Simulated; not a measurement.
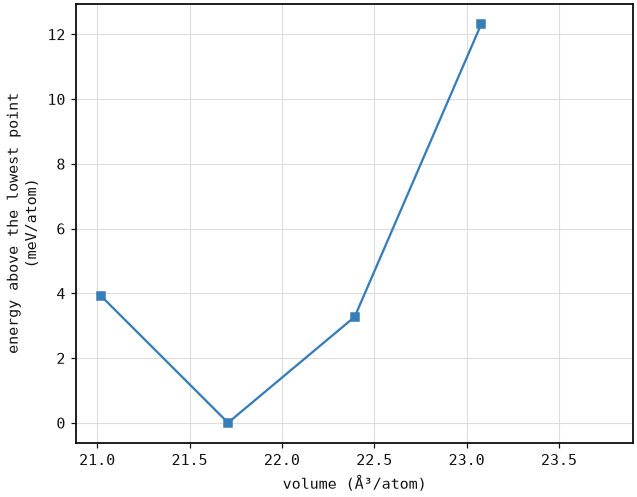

The plot gives the computed energy above the lowest point against volume for Cd, space group Fm-3m (No. 225) (one of a set of cubic test structures, which need not be the stable phase).

How it was computed, with a development build: equation of state of a cubic crystal from periodic Kohn-Sham density functional theory without spin, third-order Birch-Murnaghan fit to the free energies; pressure of the converged LAPW basis. Level: r2SCAN.

- structure type: fcc
- atoms in cell: 1
- space group number: 225
- lattice centring: face-centred primitive
- k mesh: 13×13×13
- occupation method: Fermi–Dirac
- occupation width: 0.1 eV
- datasets: all-electron LAPW
- density tolerance: 1e−09 eV
- bands: 14
- dirac inner shells: no
- nucleus: point
- search for lower states: default

The point at volume 23.77 Å³/atom is left out of the plot. What does the calculation give there?

```json
{"volume (Å³/atom)": "23.77", "energy above the lowest point (meV/atom)": "26.0"}
```

Caveats: cubic model structure, not the ambient form.
